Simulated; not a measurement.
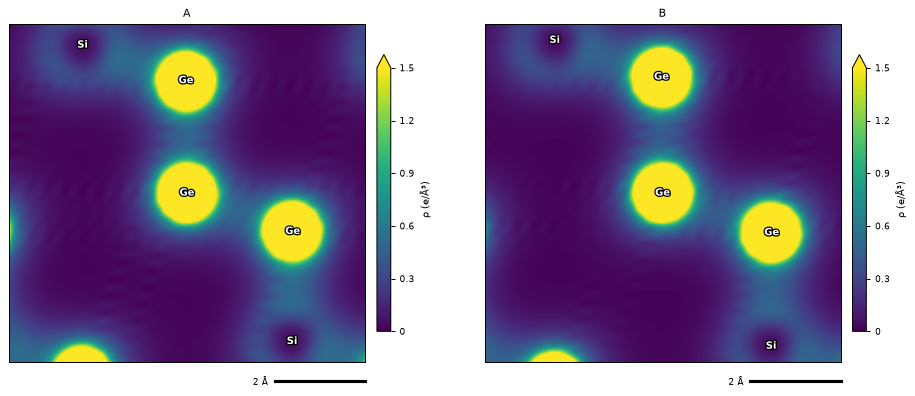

SiGe₃. The valence electron density of two cells that differ in size, on the (001) plane of each (indices in the axes of the calculation cell), at one length scale and on one colour scale; one has 22.9 and the other 25.2 Å³ an atom.

Method: DFT PBE, scalar-relativistic, plane waves, PAW.

The larger cell:

```
Si Ge
1.0
    -2.93051    2.93051    5.85769
     2.93051   -2.93051    5.85769
     2.93051    2.93051   -5.85769
Si Ge
2 6
Direct
  0.00000 0.00000 0.00000
  0.75000 0.25000 0.50000
  0.63424 0.62500 0.50924
  0.50000 0.50000 0.00000
  0.11576 0.12500 0.49076
  0.37500 0.88424 0.00924
  0.87500 0.36576 0.99076
  0.25000 0.75000 0.50000
```

The smaller cell: a = 6.953 Å, b = 6.953 Å, c = 6.953 Å, α = 131.81°, β = 131.81°, γ = 70.52°.

> Which panel shows the smaller cell, and what does the compression change?

Panel A is the smaller cell, by 9 % in volume. From the larger cell to the smaller, the shortest Ge–Ge contact goes from 2.57 to 2.49 Å, and the density at its midpoint from 0.42 to 0.48 e/Å³; Si–Ge goes from 2.51 to 2.43 Å, and the density at its midpoint from 0.46 to 0.52 e/Å³; the pressure goes from −5 to 0.0 GPa; the Kohn–Sham gap goes from metallic to 0.37 eV.

Wall time of the runs with 8 atoms in the input: PBE fixed-volume relaxation, 1.7 min; PBE single point, 5.5 min. They ran on one thread of Intel Xeon 6975P-C (Granite Rapids). Launch command: `dft run input.yaml --threads 1 --pin off --max-ram 2560MiB --backend cpu --events-out ev --progress --plain --runs-dir out`. Each time covers all that its run computed. The hosts were shared, and the program was a development build.
